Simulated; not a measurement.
Phonon calculation, with input and output: GdAg (part 2 of 2)

The same run, continued: GdAg (Pm-3m, 2 atoms in the cell); DFT PBEsol, scalar-relativistic, plane waves, PAW, spin-polarised; cutoff 420 eV, 10×10×10 k-mesh, Gaussian smearing of 0.15 eV, collinear spins. It belongs to a series of runs on one base structure; here: phonons by finite displacements.

Geometry of the input (Å; fractional positions):
```
3.6136  0.0000  0.0000
0.0000  3.6136  0.0000
0.0000  0.0000  3.6136
Gd 0.0000  0.0000  0.0000
Ag 0.5000  0.5000  0.5000
```

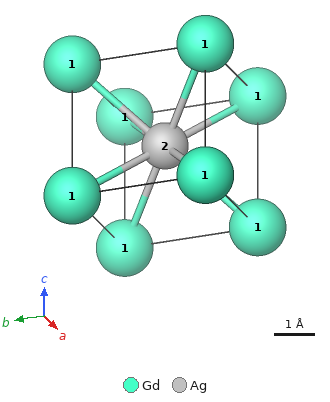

*The structure (ball-and-stick view of the cell of the calculation, seen at an oblique angle; atoms are numbered from 1 in the order of the input). An atom can appear more than once, as a periodic image.*

Log, continued
```
--- Forces (eV/Å), atoms counted from 1 ---
  atom   1  Gd     0.00000000    -0.00000000    -0.00000000
  atom   2  Ag     0.00000000    -0.00000000     0.00000000
  atom   3  Gd     0.00000000     0.00000000     0.00000000
  atom   4  Ag     0.00000000    -0.00000000    -0.00000000
  atom   5  Gd     0.00000000    -0.00000000     0.00000000
  atom   6  Ag     0.00000000    -0.00000000     0.00000000
  atom   7  Gd     0.00000000    -0.00000000     0.00000000
  atom   8  Ag     0.00000000    -0.00000000     0.00000000
  atom   9  Gd     0.00000000     0.00000000    -0.00000000
  atom  10  Ag     0.00000000    -0.00000000    -0.00000000
  atom  11  Gd    -0.00000000     0.00000000    -0.00000000
  atom  12  Ag     0.00000000    -0.00000000    -0.00000000
  atom  13  Gd    -0.00000000    -0.00000000     0.00000000
  atom  14  Ag     0.00000000    -0.00000000     0.00000000
  atom  15  Gd    -0.00000000    -0.00000000    -0.00000000
  atom  16  Ag     0.00000000    -0.00000000    -0.00000000
  max |Σ_I F_I| component: 1.53e-27 eV/Å
--- Band table (eV; the first three rows and the last of 20) ---
  k-point 0 ↑: bands = ["-77.3925", "-77.3923", "-77.3923", "-77.3923", "-77.3922", "-77.3922", "-77.3922", "-77.3920", "-40.8714", "-40.8714", "-40.8714", "-40.8708", "-40.8708", "-40.8708", "-40.8708", "-40.8708", "-40.8708", "-40.8704", "-40.8704", "-40.8704", "-40.8664", "-40.8664", "-40.8664", "-40.8661", "-40.8661", "-40.8661", "-40.8661", "-40.8661", "-40.8661", "-40.8657", "-40.8657", "-40.8657", "-30.1721", "-30.1503", "-30.1503", "-30.1503", "-30.1307", "-30.1307", "-30.1307", "-30.1104",
      "-7.8483", "-7.8483", "-7.8483", "-7.7827", "-7.7827", "-7.7827", "-7.7827", "-7.7827", "-7.7827", "-7.7471", "-7.7471", "-7.7471", "-7.4476", "-7.4476", "-7.4476", "-7.4188", "-7.4188", "-7.4188", "-7.4188", "-7.4188", "-7.4188", "-7.3790", "-7.3790", "-7.3790", "8.5743", "9.4473", "9.4473", "9.4473", "9.4823", "9.4823", "9.5764", "9.5764", "9.5764", "9.6359", "9.6359", "9.6359", "9.9500", "9.9500", "9.9500", "9.9500",
      "9.9500", "9.9500", "10.0049", "10.0049", "10.0049", "10.0172", "10.0172", "10.0172", "10.0172", "10.0172", "10.0172", "10.0706", "10.0706", "10.0706", "10.0798", "10.0798", "10.0798", "10.3141", "10.3141", "10.3141", "10.3426", "10.3426", "10.3426", "10.3619", "10.3793", "10.3793", "10.3793", "10.3793", "10.3793", "10.3793", "10.4162", "10.4162", "10.4162", "10.4302", "10.4302", "10.4302", "10.4327", "10.4327", "10.4327", "10.4369",
      "10.4369", "10.4369", "10.4499", "10.4499", "10.4499", "10.4499", "10.4499", "10.4499", "10.4671", "10.4884", "10.4884", "10.4884", "10.4888", "10.4888", "10.4888", "10.4888", "10.4888", "10.4888", "10.4909", "10.4909", "10.4909", "10.4983", "10.4983", "10.4983", "10.6280", "10.6280", "10.6280", "10.6852", "10.6852", "10.6852", "10.6852", "10.6852", "10.6852", "10.7690", "10.7690", "10.7690", "10.7868", "10.7868", "10.8309", "10.8309",
      "10.8309", "11.7789", "11.7789", "11.7789", "12.5663", "12.5663", "12.5663", "12.8140", "12.8140", "12.8140", "13.2944", "13.2944", "13.2944", "14.8372", "14.8372", "14.8372", "15.3001", "15.3001", "15.7380", "15.7380", "15.7380", "15.7778", "15.7778", "15.7778", "15.7778", "15.7778", "15.7778", "16.4052", "16.4052", "16.4052", "16.4052", "16.4052", "16.4052", "17.2571", "18.3185", "18.3185", "18.3185", "18.3185", "18.3185", "18.3185",
      "19.1483", "19.1483", "19.1483", "19.4476", "19.4476", "19.4476", "20.5756", "20.5756", "20.5756", "20.6880", "20.6880", "20.6880", "20.7453"]
  k-point 1 ↑: bands = ["-77.3925", "-77.3924", "-77.3923", "-77.3923", "-77.3922", "-77.3922", "-77.3922", "-77.3921", "-40.8714", "-40.8714", "-40.8709", "-40.8709", "-40.8709", "-40.8708", "-40.8708", "-40.8705", "-40.8705", "-40.8704", "-40.8704", "-40.8700", "-40.8669", "-40.8665", "-40.8665", "-40.8664", "-40.8664", "-40.8662", "-40.8661", "-40.8661", "-40.8660", "-40.8660", "-40.8657", "-40.8657", "-30.1700", "-30.1523", "-30.1484", "-30.1484", "-30.1326", "-30.1326", "-30.1288", "-30.1124",
      "-7.8421", "-7.8421", "-7.8115", "-7.7890", "-7.7890", "-7.7793", "-7.7793", "-7.7505", "-7.7505", "-7.7492", "-7.7492", "-7.7132", "-7.4875", "-7.4548", "-7.4548", "-7.4449", "-7.4449", "-7.4215", "-7.4215", "-7.4154", "-7.4150", "-7.4150", "-7.3828", "-7.3828", "8.7404", "9.4905", "9.4905", "9.4984", "9.5089", "9.5479", "9.6015", "9.6015", "9.6228", "9.6610", "9.6610", "9.6747", "9.9462", "9.9462", "9.9513", "9.9513",
      "9.9587", "9.9587", "9.9603", "9.9672", "9.9672", "9.9952", "9.9952", "10.0118", "10.0127", "10.0127", "10.0352", "10.0352", "10.0636", "10.0636", "10.0834", "10.1071", "10.1071", "10.2549", "10.2549", "10.2603", "10.3407", "10.3461", "10.3461", "10.3651", "10.3759", "10.3759", "10.3836", "10.3836", "10.3924", "10.3924", "10.4134", "10.4134", "10.4209", "10.4242", "10.4299", "10.4345", "10.4345", "10.4389", "10.4389", "10.4469",
      "10.4519", "10.4519", "10.4526", "10.4526", "10.4566", "10.4566", "10.4803", "10.4803", "10.4820", "10.4820", "10.4821", "10.4833", "10.4833", "10.4891", "10.4891", "10.4894", "10.4895", "10.4895", "10.4954", "10.4954", "10.4974", "10.5094", "10.5094", "10.5321", "10.6043", "10.6156", "10.6156", "10.6232", "10.6232", "10.6568", "10.6651", "10.6651", "10.6703", "10.6703", "10.7266", "10.7266", "10.7707", "10.7805", "10.7805", "10.7851",
      "10.8063", "11.0372", "12.0823", "12.0823", "12.5304", "12.5304", "12.6048", "12.7448", "12.7448", "13.1579", "13.4620", "13.4620", "13.6407", "14.8469", "14.8469", "14.8860", "15.0115", "15.0115", "15.2600", "15.3327", "15.3723", "15.3723", "15.9019", "15.9019", "15.9772", "16.2112", "16.2112", "16.4004", "16.4004", "16.5644", "16.5644", "16.5757", "16.5757", "17.7355", "18.0948", "18.0948", "18.3815", "18.3815", "18.7741", "18.7741",
      "18.7940", "18.7940", "19.0478", "19.0478", "19.1771", "19.4161", "19.4192", "20.2302", "20.5415", "20.5415", "20.5913", "20.5948", "20.6958"]
  k-point 2 ↑: bands = ["-77.3924", "-77.3924", "-77.3923", "-77.3923", "-77.3922", "-77.3922", "-77.3921", "-77.3921", "-40.8712", "-40.8712", "-40.8710", "-40.8710", "-40.8707", "-40.8707", "-40.8706", "-40.8706", "-40.8697", "-40.8692", "-40.8692", "-40.8688", "-40.8682", "-40.8677", "-40.8677", "-40.8673", "-40.8663", "-40.8663", "-40.8662", "-40.8662", "-40.8659", "-40.8659", "-40.8658", "-40.8658", "-30.1645", "-30.1578", "-30.1435", "-30.1435", "-30.1375", "-30.1375", "-30.1237", "-30.1174",
      "-7.8258", "-7.8258", "-7.8055", "-7.8055", "-7.7704", "-7.7704", "-7.7594", "-7.7594", "-7.7139", "-7.6602", "-7.6602", "-7.6232", "-7.5902", "-7.5478", "-7.5478", "-7.5095", "-7.4377", "-7.4377", "-7.4288", "-7.4288", "-7.4051", "-7.4051", "-7.3928", "-7.3928", "9.2097", "9.5392", "9.5869", "9.6116", "9.6116", "9.6551", "9.6551", "9.6619", "9.6856", "9.6856", "9.7287", "9.7799", "9.7824", "9.7824", "9.8344", "9.9462",
      "9.9582", "9.9582", "9.9747", "9.9747", "9.9787", "9.9787", "9.9992", "9.9992", "10.0057", "10.0057", "10.0417", "10.0417", "10.0868", "10.0868", "10.0934", "10.1214", "10.1646", "10.1646", "10.1827", "10.2104", "10.2104", "10.2988", "10.3540", "10.3540", "10.3557", "10.3557", "10.3709", "10.3709", "10.3940", "10.3940", "10.4054", "10.4054", "10.4089", "10.4098", "10.4140", "10.4183", "10.4309", "10.4309", "10.4365", "10.4521",
      "10.4521", "10.4581", "10.4581", "10.4602", "10.4628", "10.4628", "10.4641", "10.4641", "10.4690", "10.4690", "10.4691", "10.4691", "10.4882", "10.4915", "10.4915", "10.4919", "10.4939", "10.4939", "10.4949", "10.5145", "10.5145", "10.5374", "10.5374", "10.5479", "10.5539", "10.5539", "10.5653", "10.5653", "10.6138", "10.6138", "10.6184", "10.6184", "10.6284", "10.6284", "10.6393", "10.6469", "10.6469", "10.6610", "10.6610", "10.7377",
      "10.7751", "10.7806", "12.5131", "12.5131", "12.6030", "12.6030", "12.7203", "12.8213", "12.8213", "12.9137", "13.7978", "13.7978", "13.9322", "13.9322", "14.6207", "14.6207", "14.6869", "15.0087", "15.1513", "15.2612", "15.4704", "15.4704", "16.0064", "16.0064", "16.1513", "16.1513", "16.3367", "16.3367", "16.6945", "16.9945", "16.9945", "17.0714", "17.0714", "17.5692", "17.5692", "17.8446", "17.8446", "17.8707", "18.5595", "18.5595",
      "18.8110", "18.8110", "18.9332", "19.2521", "19.3446", "19.6237", "19.6745", "19.6745", "19.7540", "20.5104", "20.5998", "20.5998", "20.6097"]
  k-point 9 ↓: bands = ["-77.3831", "-77.3830", "-77.3830", "-77.3830", "-77.3830", "-77.3830", "-77.3830", "-77.3829", "-40.8608", "-40.8608", "-40.8608", "-40.8607", "-40.8607", "-40.8607", "-40.8606", "-40.8606", "-40.8606", "-40.8606", "-40.8605", "-40.8605", "-40.8593", "-40.8593", "-40.8593", "-40.8592", "-40.8592", "-40.8592", "-40.8592", "-40.8592", "-40.8592", "-40.8591", "-40.8591", "-40.8591", "-27.0834", "-27.0752", "-27.0752", "-27.0752", "-27.0671", "-27.0671", "-27.0671", "-27.0591",
      "-5.4502", "-5.4502", "-5.4502", "-5.4382", "-5.4382", "-5.4382", "-5.4209", "-5.4206", "-5.4206", "-5.4206", "-5.4071", "-5.4071", "-5.3210", "-5.2940", "-5.2940", "-5.2900", "-5.2900", "-5.2900", "-5.2814", "-5.2814", "-5.2814", "-5.2698", "-5.2698", "-5.2698", "9.8980", "9.9070", "9.9070", "9.9070", "9.9615", "9.9615", "9.9615", "9.9887", "9.9887", "10.0143", "10.0143", "10.0143", "10.0278", "10.0678", "10.0678", "10.0678",
      "10.0972", "10.0972", "10.1000", "10.1000", "10.1000", "10.1482", "10.1482", "10.1482", "10.1668", "10.1668", "10.1668", "10.1739", "10.1739", "10.1739", "10.1931", "10.1931", "10.2122", "10.2122", "10.2122", "10.3339", "10.3339", "10.3375", "10.3375", "10.3375", "10.9190", "11.4484", "11.4484", "11.4484", "11.8628", "11.8628", "11.8628", "12.1287", "15.1373", "15.1373", "15.1727", "15.1727", "15.1727", "15.2034", "15.2034", "15.2034",
      "15.3267", "15.3267", "15.3267", "15.4130", "15.4323", "15.4323", "15.4323", "15.4427", "15.4611", "15.4611", "15.4756", "15.4756", "15.4756", "15.4867", "15.4867", "15.4867", "15.5210", "15.5210", "15.5210", "15.5217", "15.5217", "15.5243", "15.5243", "15.5243", "15.5302", "15.5302", "15.5302", "15.5306", "15.5306", "15.5306", "15.5437", "15.5437", "15.5536", "15.5735", "15.5752", "15.5752", "15.5752", "15.5884", "15.5884", "15.5884",
      "15.5929", "15.6099", "15.6099", "15.6099", "15.6337", "15.6337", "15.6337", "15.6494", "15.8868", "15.8868", "15.9155", "15.9155", "15.9155", "15.9323", "15.9323", "15.9323", "16.0846", "16.0846", "16.0846", "16.2597", "16.2597", "16.2623", "16.2623", "16.2623", "17.3482", "17.6032", "17.6032", "17.6032", "17.7027", "17.7027", "17.7027", "17.7351", "17.7351", "17.7351", "17.9697", "17.9697", "17.9697", "18.0824", "18.3060", "18.3060",
      "18.5787", "18.5787", "18.7598", "18.7598", "18.7598", "18.7677", "18.7677", "18.7677", "22.0586", "22.7205", "22.7205", "22.7205", "22.8459"]
--- Phonons: 2 displaced members + reference (amplitude 0.0025 Å, Σ member SCF iterations 25) ---
  symmetry images taken by strict's conditions (phonons.symmetry_images: auto; settled by no image being taken that strict refuses)
  ASR residual: 3.702e-5 → 0.000e0 eV/Å²; symmetrization residual: 1.414e-5 eV/Å²
  largest component of a force at the reference: 2.7e-28 eV/Å
  ASR residual per site (eV/Å²): 3.56e-5 3.70e-5
  Γ frequencies (cm⁻¹): 0.00 0.00 0.00 108.79 108.79 108.79
  density of states and harmonic sums: on the 18×18×18 q-mesh, interpolated from the force constants of a 2×2×2 supercell (no non-analytic term)
  largest difference from the sums on the solved wave vectors: F 7.14e-2 eV, S 1.04e-4 and C_V 3.23e-5 eV/K
  zero-point energy: 0.029083 eV/cell   skipped modes (ω ≤ 0): 3   left out of the sums: 8.57e-5 of the cell's modes: C_V's classical limit lies that fraction below 3 k_B per atom; for a crystal, a wire or a layer, F and S can be off by more, and a phonons.interpolated_qmesh denser along its periods is the remedy for the sampling
```

File phthermo.tsv
```
# format = dft-phthermo/1
# interpolated_qmesh = 18 18 18
# force_constants_supercell = 2 2 2
# non_analytic_term = not included (the non-analytic LO-TO correction is not applied to the interpolated dynamical matrix; polar crystals: no LO-TO splitting at GAMMA, and LO and other optical branches, acoustic branches and sound speeds, and with them the density of states and the thermodynamics, can be off between the wave vectors that the force constants were sampled on, most near GAMMA; a larger extent of the force constants narrows that region and is not shown to mend the acoustic slopes)
# zero_point_energy_ev = 2.9082827178e-2
# n_skipped_modes = 3
# share_of_modes_left_out = 8.5733882030e-5
# rigid_motions_known_by = geometry
# t_k	f_vib_ev	s_ev_per_k	c_v_ev_per_k
0.0000	2.9082827178e-2	0.0000000000e0	0.0000000000e0
100.0000	5.6048174128e-3	5.1977116949e-4	4.6163891153e-4
200.0000	-6.4922924343e-2	8.5665348038e-4	5.0218583762e-4
300.0000	-1.6152781075e-1	1.0621365807e-3	5.1032754385e-4
400.0000	-2.7545056833e-1	1.2094049742e-3	5.1322764927e-4
500.0000	-4.0233591529e-1	1.3240902598e-3	5.1457901010e-4
600.0000	-5.3958090058e-1	1.4179802900e-3	5.1531549392e-4
700.0000	-6.8545402223e-1	1.4974525658e-3	5.1576039376e-4
800.0000	-8.3872011156e-1	1.5663429258e-3	5.1604948304e-4
900.0000	-9.9845356748e-1	1.6271369386e-3	5.1624783299e-4
1000.0000	-1.1639348853e0	1.6815368166e-3	5.1638978710e-4
```

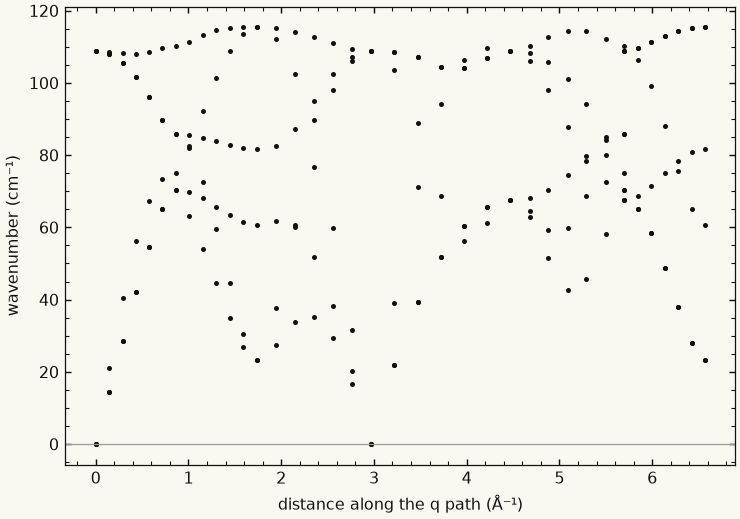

*Phonon frequencies along the path of the input (imaginary ones negative).*

The highest is 115 cm⁻¹; no branch is clearly imaginary on this path.

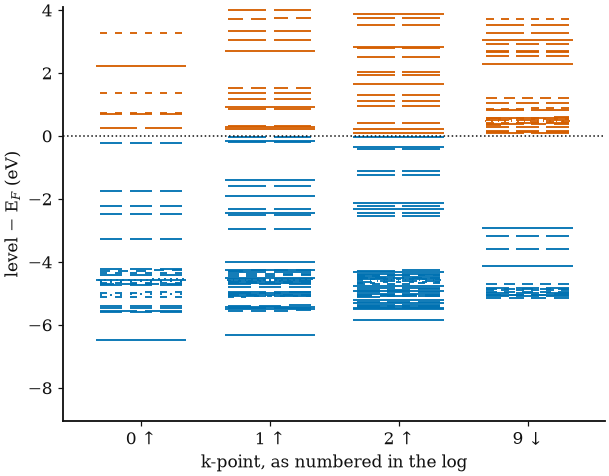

*Kohn–Sham levels near the Fermi level (dotted) at the few k-points that the log prints; levels within 0.02 eV of each other stand side by side.*

The system is metallic on the full mesh.

The PBEsol phonon run behind this took 4.8 min (wall time) on 4 threads of Arm Neoverse V1, with a peak memory of 3.4 GiB. Launch command: `dft run input.yaml --threads 4 --pin off --max-ram 8192MiB --backend cpu --events-out ev --progress --plain --runs-dir out`. The host was shared, and the program was a development build.
